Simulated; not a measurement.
Mg$_{2}$ZnO$_{3}$

The calculation's input:

```
crystal:
  lattice:
    - [-1.6372147, 1.6372147, 6.8576536]
    - [1.6372147, -1.6372147, 6.8576536]
    - [1.6372147, 1.6372147, -6.8576536]
  atoms:
    - { symbol: Mg, position: [0.666303, 0.666303, 0.0] }
    - { symbol: Mg, position: [0.333697, 0.333697, 0.0] }
    - { symbol: Zn, position: [0.0, 0.0, 0.0] }
    - { symbol: O, position: [0.584521, 0.084521, 0.5] }
    - { symbol: O, position: [0.25, 0.75, 0.5] }
    - { symbol: O, position: [0.915479, 0.415479, 0.5] }
basis:
  ecutwfc: 420
kpoints:
  mp_grid: { grid: [12, 12, 12] }
hamiltonian:
  xc: pbe
scf:
  occupations: { method: gaussian, width: 0.02 }
output:
  forces: true
  stress: true
  eigenvalues: true
  write_density: true
  write_potential: true
  elf: true
  volumetric_format: npy
relax:
  adjacent_minimum: "off"
  f_tol: 0.01
  max_steps: 80
  cell: { stress_tol: 0.05 }
```

Command:

```sh
dft run input.yaml --threads 4 --pin off --max-ram 8192MiB --backend cpu --events-out ev --progress --plain --runs-dir out
```

Below, planes, directions and counts refer to the conventional cell (a = 3.27 Å, b = 3.27 Å, c = 13.72 Å, α = 90.00°, β = 90.00°, γ = 90.00°).

Space group I-4m2; a structure generated by program, which may or may not match a known phase.

Theory: DFT PBE, scalar-relativistic, plane waves, PAW.

What can the converged valence pseudo-density and electron localisation function tell about the bonding?

Mg–O (1.98 Å): the density is about 0.44 e/Å³ at the midpoint; the ELF peaks at about 0.85 in the valence shell of O, 0.7 Å from its nucleus, and is about 0.35 at the midpoint: a largely ionic contact.
Zn–O (2.01 Å): ρ at the midpoint is about 0.56 e/Å³; the ELF peaks at about 0.80 in the valence shell of O, 0.6 Å from its nucleus, and is about 0.25 at the midpoint (no shared electron pair shows on this line).

Does the calculation give a band gap?

It is gapped, with a Kohn–Sham gap of 2.2 eV on the k-point mesh (the band edges may lie off the mesh, which would make the gap smaller).

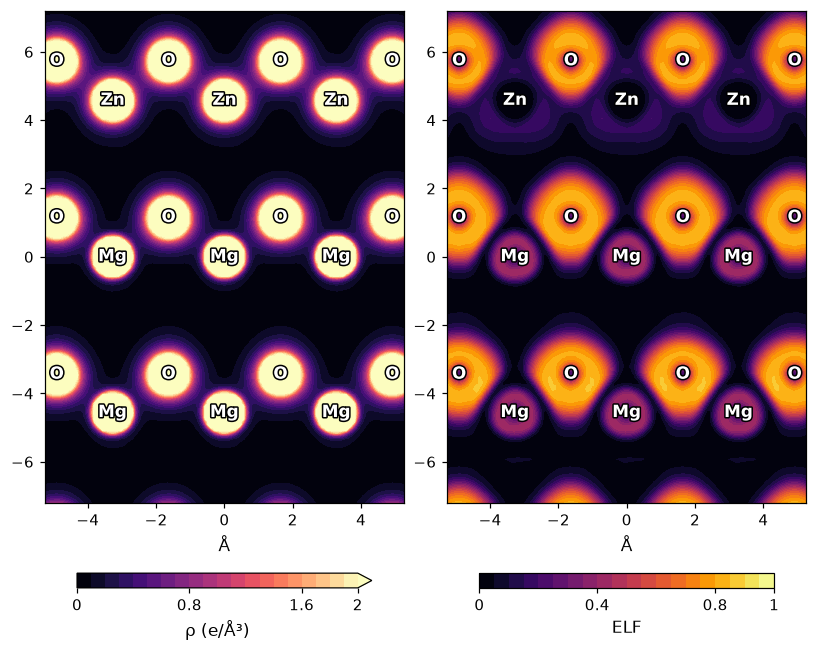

Computed valence pseudo-density and electron localisation function on the (100) plane of the conventional cell, in this order. 

Core electrons are frozen (PAW), and the valence fields are smoothed inside the atomic spheres.

Time and hardware: the PBE cell relaxation behind this (6 atoms in its input) needed 15 s of wall time on 4 threads of Intel Xeon Platinum 8488C (Sapphire Rapids), with a peak memory of 0.65 GiB. The host was shared, and the program was a development build.
